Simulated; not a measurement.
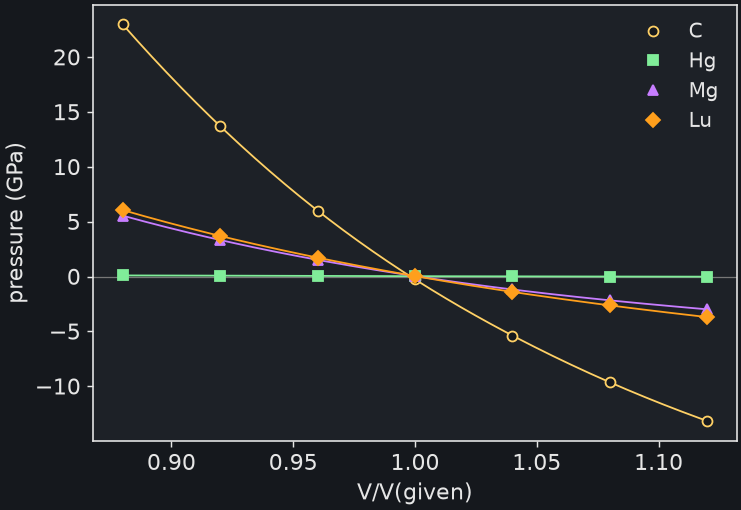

The picture above shows the pressure against V/V(given), with one curve for each element, for C, Hg, Lu and Mg (all in space group Fm-3m (No. 225)).

Method: plane-wave DFT, scalar-relativistic PAW made under PBE with cores redone for the functional, no dispersion; the given relaxed cell is scaled uniformly, energy at zero smearing counts from the unscaled cell, pressure at the given Fermi-Dirac smearing is positive in compression. Level: RPBE, no spin polarisation.

wave cutoff 420 eV; smearing width 0.1 eV.

Settings that differ: C: k mesh 19×19×19; Hg: k mesh 9×9×9; Mg: k mesh 13×13×13; Lu: k mesh 12×12×12; V(given) differs: C 7.48 Å³/atom, Hg 97.31 Å³/atom, Mg 23.89 Å³/atom, Lu 30.60 Å³/atom.

Give the values behind the plot as a table.

C:
| V/V(given) | pressure (GPa) |
| --- | --- |
| 0.88 | 22.98 |
| 0.92 | 13.71 |
| 0.96 | 6.01 |
| 1.00 | −0.26 |
| 1.04 | −5.38 |
| 1.08 | −9.64 |
| 1.12 | −13.17 |

Hg:
| V/V(given) | pressure (GPa) |
| --- | --- |
| 0.88 | 0.10 |
| 0.92 | 0.08 |
| 0.96 | 0.05 |
| 1.00 | 0.03 |
| 1.04 | 0.02 |
| 1.08 | 0.00 |
| 1.12 | −0.01 |

Mg:
| V/V(given) | pressure (GPa) |
| --- | --- |
| 0.88 | 5.55 |
| 0.92 | 3.33 |
| 0.96 | 1.52 |
| 1.00 | 0.04 |
| 1.04 | −1.18 |
| 1.08 | −2.17 |
| 1.12 | −2.99 |

Lu:
| V/V(given) | pressure (GPa) |
| --- | --- |
| 0.88 | 6.06 |
| 0.92 | 3.70 |
| 0.96 | 1.72 |
| 1.00 | 0.04 |
| 1.04 | −1.40 |
| 1.08 | −2.63 |
| 1.12 | −3.70 |

Caveats: no dispersion: the cell expands far past the measured one (Hg).

Cost: 28 timed runs behind this (RPBE equation of state) needed 0.42 to 2.1 s of wall time each (median 1 s), on 2 threads of Arm Neoverse V1 or Arm Neoverse V2 (where recorded). Some hosts were shared, and the program was a development build.
